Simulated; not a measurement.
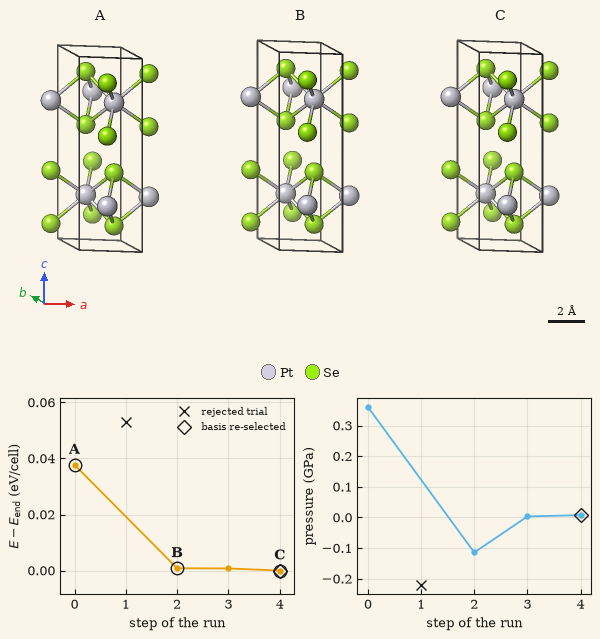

Frames of a relaxation of crystalline PtSe$_{2}$ (built on the 2H (MoS2) bulk type), marked on the history of the run. Style: ball-and-stick. Shown: the cell of the calculation, slightly off an axis.

These are results of an electronic-structure code, DFT, r2SCAN+rVV10, plane waves, PAW, not measurements. Settings: plane-wave cutoff 500 eV; k-point mesh 12 × 12 × 2; occupations fermi dirac; smearing width 0.02 eV; no spin polarisation; cell and atoms relaxed; force threshold 0.005 eV/Å.

> What happens along the run?

The largest moves relative to the cell, 0.060 Å, are those of Se atoms. Pt stays in place. Cell: a = b 3.581 → 3.597 Å (+0.4 %), c 10.995 → 11.255 Å (+2.4 %). Volume +3.2 %. Some distances before and after: Pt–Se 2.560 → 2.553 Å. The space group stays P6_3/mmc (No. 194). After 2 accepted moves (4 points after the start) the energy has fallen by 37.7 meV per cell of the calculation. Largest force component: 0.28 eV/Å at the start, 0.0013 eV/Å at the end. Pressure: 0.36 GPa at the start and 0.01 GPa at the end. The line search rejected the trial step at point 1 of the run, counted from 0. At 1 point the geometry stayed and the basis and grid were re-selected for the new cell (energy shift of 0.7 meV per cell of the calculation at most each time). The run took 61 s on 2 threads of AMD EPYC 7R13 Processor (Zen 3), with other jobs on the host, peak memory 1.2 GiB. Energy changes below include the shifts from bases selected anew. From step 0 to 2: Se atoms move most (0.06 Å), volume +3.3 %, energy −36.9 meV per cell of the calculation. From step 2 to 4: energy −0.8 meV per cell of the calculation.
